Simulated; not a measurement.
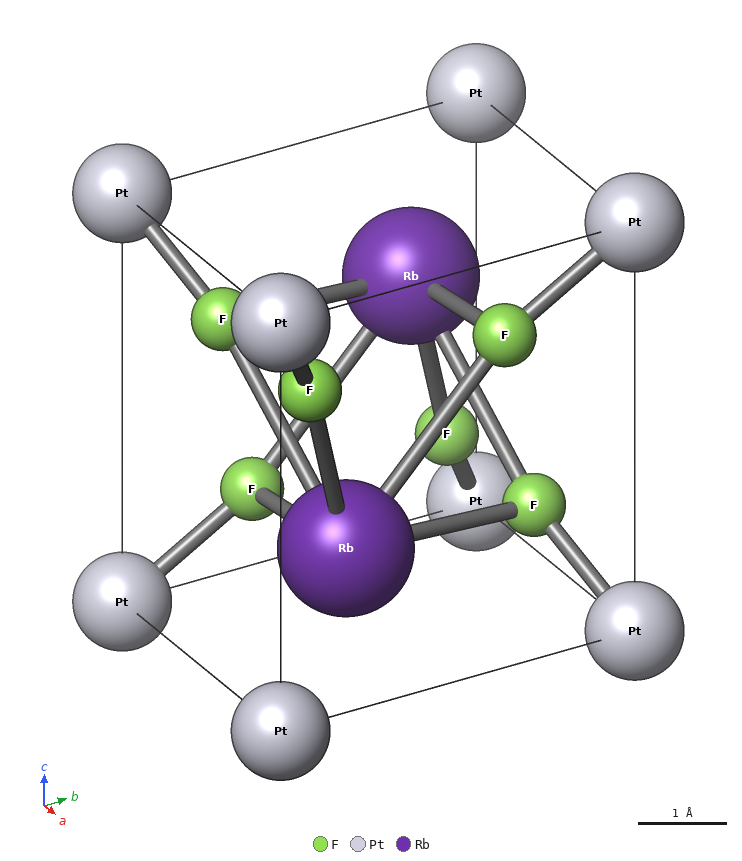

This ball-and-stick model is shown slightly off an axis. One conventional unit cell is outlined, and atoms on its boundary appear in each equivalent place. Cell: a = 6.02 Å, b = 6.02 Å, c = 4.85 Å, α = 90.00°, β = 90.00°, γ = 120.00°.

The geometry is that of a generated cell, made by putting these elements into a known structure type (the compound may or may not exist in this form), without relaxation. It went into a calculation with the program.

### What structure is drawn here?

The solid is Rb2PtF6. Symmetry: P-3m1 (No. 164), primitive hexagonal lattice. Counting shared atoms by their share gives 2 Rb, 1 Pt, 6 F, or 9 atoms. The coordination shell of F holds four Rb and one Pt in a distorted square pyramidal arrangement (about 3.0 to 3.1 Å to Rb, 2.0 Å to Pt). The neighbours of Pt are six F in an octahedral arrangement at about 2.0 Å. Rb is surrounded by twelve F in an anticuboctahedral arrangement at about 3.0 to 3.1 Å. With all bonds counted the structure is a three-dimensional framework. Leaving out the bonds to Rb, what remains is separate PtF6 groups.

Results below were computed with an electronic-structure code, DFT, PAW plane waves, PBE; the settings were E_cut = 420 eV, a 5×5×5 sampling of the Brillouin zone, Fermi-Dirac smearing of 0.024 eV, no spin polarisation.

### Does it come out as a metal, or with a gap?

A semiconductor at this level, with a gap of 2.47 eV on the k-mesh.

### What are the atomic charges by Bader's partition?

Rb +0.92 e; Pt +1.85 e; F -0.61 e.

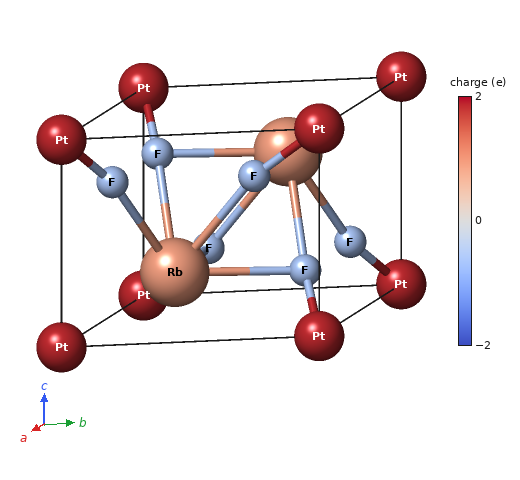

The atoms coloured by those charges. The run's cell of 9 atoms is drawn.

### Do the forces and the stress vanish for this geometry?

No. The largest force is 0.61 eV/Å, on F. The pressure is 0.5 GPa. The stress isn't hydrostatic: its largest component is 1.2 GPa in size.

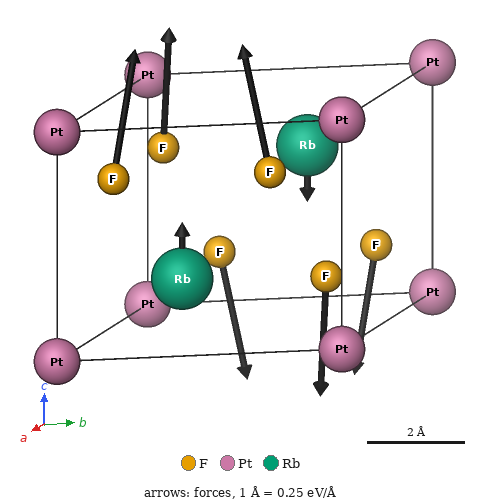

The forces as arrows. The run's cell of 9 atoms is drawn.

Time and hardware: the run behind this (9 atoms in its input) took 63 s of wall time on one thread (processor not recorded). The program was a development build.
